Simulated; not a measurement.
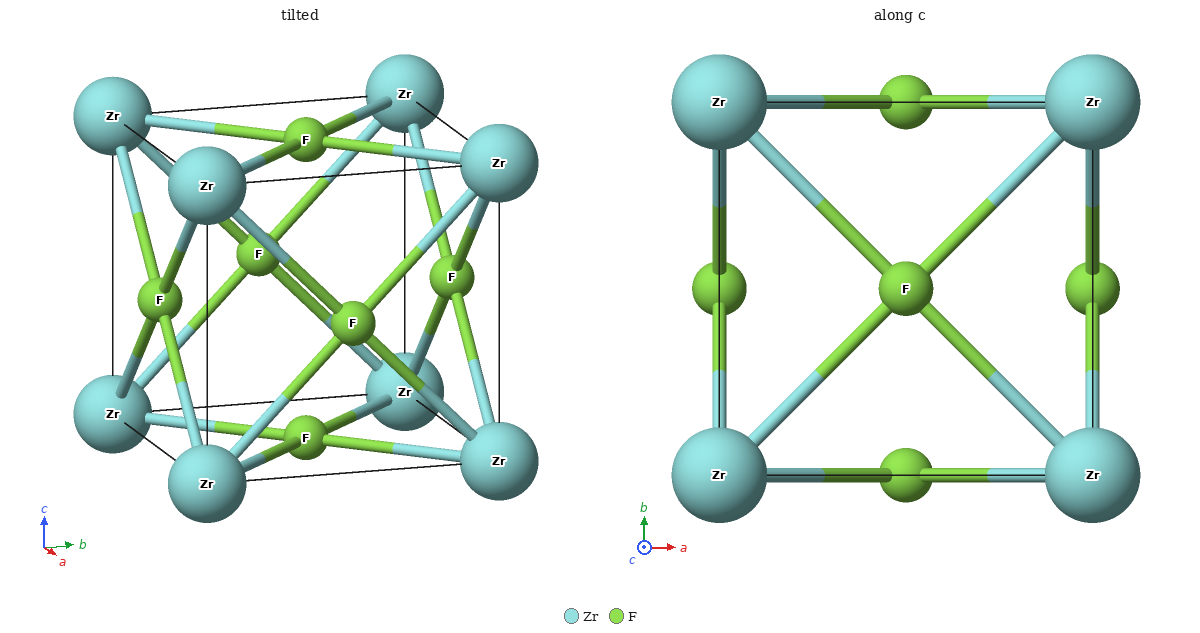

We look at a ball-and-stick model of the crystal slightly off an axis and along the c axis. The lines enclose the conventional unit cell; boundary atoms appear with their images. Cell: a = 3.44 Å, b = 3.44 Å, c = 3.44 Å, α = 90.00°, β = 90.00°, γ = 90.00°.

The model was built from a structure type filled with these elements by a generator (whether the compound takes this form wasn't checked). Earlier steps of the study may have refined or changed the cell and positions. A calculation with the program used it as input.

Question: What is this?

Answer: The material is ZrF₃. It belongs to space group Pm-3m (No. 221) and has a primitive cubic lattice. The arrangement is known as Cu₃Au (L1₂) type. The cell has 4 atoms, namely 1 Zr, 3 F. Around each Zr lie twelve F in a cuboctahedral arrangement at about 2.4 Å. The coordination shell of F holds four Zr in a square planar arrangement at about 2.4 Å. Some metal-metal contacts may not be counted. The bonds build a three-dimensional framework.

Method: DFT PBE, scalar-relativistic, plane waves, PAW; a basis cut at 420 eV, a 14×14×14 grid in reciprocal space, Gaussian smearing of 0.1 eV, no spin polarisation.

Question: How large a gap does the method give, if there is one?

Answer: No gap: in this calculation bands cross the Fermi level.

Question: List the Bader charges.

Answer: Zr +2.32 e; F -0.77 e.

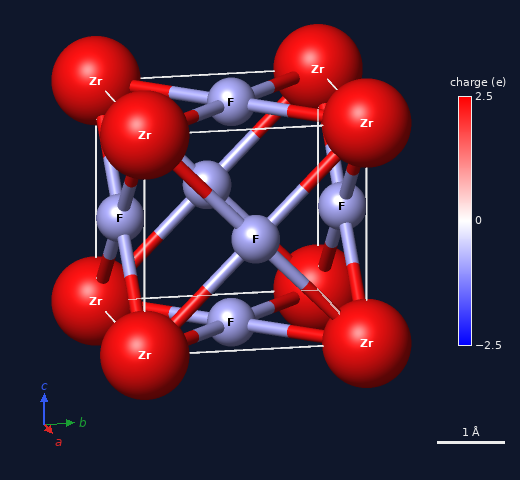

The atoms coloured by those charges. The run's cell of 4 atoms is drawn.

Question: Is this the optimised geometry for these settings?

Answer: Yes. All forces vanish to within 0.01 eV/Å. The pressure is 0.0 GPa, close to zero.

Cost: the run behind this (4 atoms in its input, 2 SCF iterations) needed 15 s of wall time on one thread of AMD EPYC 9R45 (Zen 5), with a peak memory of 0.44 GiB. The command was `dft run input.yaml --threads 1 --pin off --max-ram 2048MiB --backend cpu --events-out ev --progress --plain --runs-dir out`. The host was shared, so the time is rough. The program was a development build.
